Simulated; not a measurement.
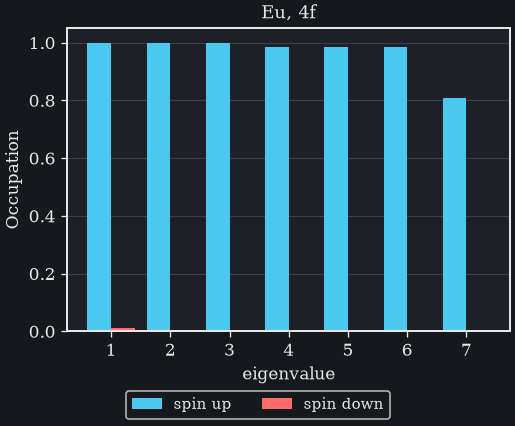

Eigenvalues of the local occupation matrix of the f shell (Löwdin-orthogonalised atomic projectors).

Structure: EuN, space group Pm-3m (No. 221), 2 atoms in the cell, CsCl type; a = 3.10 Å, b = 3.10 Å, c = 3.10 Å, α = 90.00°, β = 90.00°, γ = 90.00°.

Level of theory: DFT PBE+U, scalar-relativistic, plane waves, PAW, Ueff = 6 eV on Eu f, spin-polarised, 10×10×10 k mesh, 420 eV cutoff.

How many states of the shell are filled, counting eigenvalues over 0.6?

Answer. Counting eigenvalues over 0.6 as filled, Eu has 7 filled f states (f⁷), 7 up and 0 down; the eigenvalues sum to 6.8.

The structure was built from a prototype or by substitution, so it need not be a known phase. The cell is at 5 GPa in this functional. Spin-orbit coupling is left out, which matters for Eu. Open shells can settle in several states, and this one need not be the lowest.

The PBE+U single point behind this (2 atoms in its input) took 6.1 s of wall time on 2 threads of Arm Neoverse V2, with a peak memory of 0.36 GiB. The host was shared, so the time is rough. The program was a development build.
